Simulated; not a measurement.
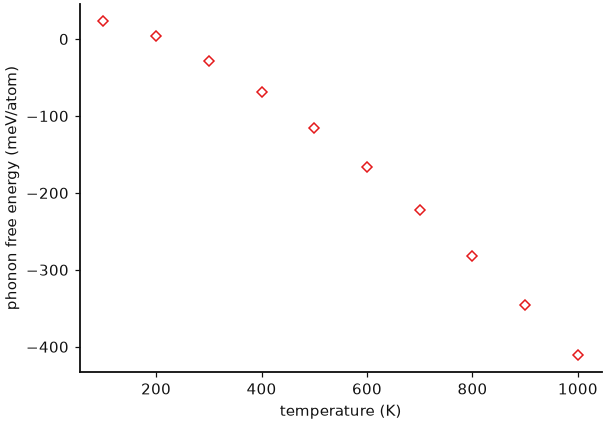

The plot gives the computed phonon free energy against temperature for ZrGa₃, space group I4/mmm (No. 139) (cell built by us, not taken from a database).

Starting cell:
```cif
data_structure
_symmetry_space_group_name_H-M 'P 1'
_symmetry_Int_Tables_number 1
_cell_length_a 5.2776
_cell_length_b 5.2776
_cell_length_c 5.2776
_cell_angle_alpha 137.064
_cell_angle_beta 137.064
_cell_angle_gamma 62.340
_cell_volume 67.39
loop_
_atom_site_label
_atom_site_type_symbol
_atom_site_fract_x
_atom_site_fract_y
_atom_site_fract_z
_atom_site_occupancy
Zr1 Zr 0.00000 0.00000 0.00000 1
Ga1 Ga 0.50000 0.50000 0.00000 1
Ga2 Ga 0.75000 0.25000 0.50000 1
Ga3 Ga 0.25000 0.75000 0.50000 1
```

Method: plane-wave density functional theory, PAW datasets, Gaussian smearing 0.15 eV: harmonic lattice thermodynamics at fixed volume from displacements in the supercell given; kB is Boltzmann's constant. Level: PBEsol, no spin polarisation.

```
            setting      value
            PAW set     soft_2
        wave cutoff     420 eV
       symmetry use   detected
k mesh of unit cell   12×12×12
          supercell  (2, 2, 2)
```

From this curve and the settings, what does the calculation give for the phonon entropy and phonon heat capacity at the same points?

The phonon entropy rises from 1.443 kB/atom at temperature 100 K to 7.784 kB/atom at 1000 K. The phonon heat capacity rises from 2.026 kB/atom at temperature 100 K to 2.986 kB/atom at 1000 K.

```
temperature (K)  phonon entropy (kB/atom)  phonon heat capacity (kB/atom)
            100                     1.443                           2.026
            200                     3.111                           2.690
            300                     4.239                           2.855
            400                     5.070                           2.917
            500                     5.725                           2.946
            600                     6.264                           2.963
            700                     6.721                           2.972
            800                     7.118                           2.979
            900                     7.469                           2.983
           1000                     7.784                           2.986
```

Note: a metal or a gap under 0.1 eV, low and unstable modes depend on mesh and smearing.

The PBEsol phonon run behind this took 22 min of wall time on 4 threads of Arm Neoverse V2, with a peak memory of 7.2 GiB. Launch command: `dft run input.yaml --threads 4 --pin off --max-ram 8192MiB --backend cpu --events-out ev --progress --plain --runs-dir out`. The host was shared, so the time is rough. The program was a development build.
